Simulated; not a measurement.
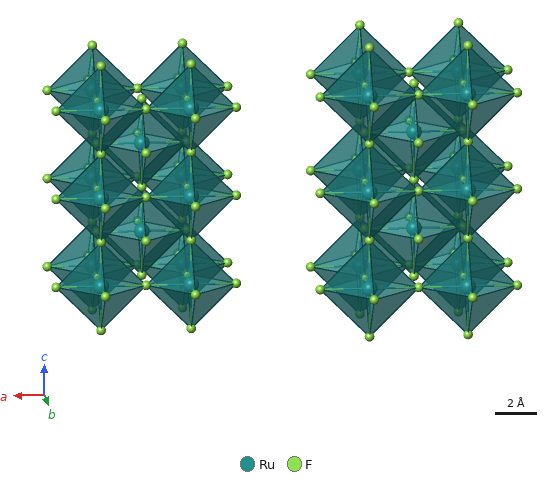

Two geometries of a crystal of RuF$_{3}$ (a generated structure, set up in Im-3m) (coarse preliminary run), drawn at one scale. One is the start of a relaxation, the other its converged end. The picture is a polyhedral view of the conventional cell (2 times the calculation's cell), repeated 1 × 1 × 2 with one cell outlined, seen from a free direction. Lengths and directions refer to the drawn axes.

Theory: DFT PBE, scalar-relativistic, plane waves, PAW. (plane-wave cutoff 420 eV; k-point mesh 6 × 6 × 6; occupations gaussian; smearing width 0.1 eV; collinear spin; cell and atoms relaxed; force threshold 0.04 eV/Å; at most 70 steps)

Which of the two is the end point?

The left one is the relaxed one. No atom moves by more than 0.005 Å relative to the cell. The drawn cell changes as follows: a = b = c 4.893 → 4.476 Å (−8.5 %); the volume changes by −23.5 %. Some distances before and after: F–Ru 2.447 → 2.238 Å. The space group stays Im-3m (No. 229). Over 4 accepted moves (6 points after the start) the energy falls by 180 meV per atom. All forces vanish by symmetry, so only the cell relaxes. The pressure goes from −13.01 to 0.20 GPa. The SCF was repeated twice at an unchanged geometry on a basis and grid sized afresh for the cell, which shifted the energy by 4.0 meV per atom at most.

Time and hardware: the PBE cell relaxation behind this (4 atoms in its input) took 9.6 s of wall time on one thread of Intel Xeon 6975P-C (Granite Rapids), with a peak memory of 0.39 GiB. Command: `dft run input.yaml --threads 1 --pin off --max-ram 2560MiB --backend cpu --events-out ev --progress --plain --runs-dir out`. The host was shared, and the program was a development build.
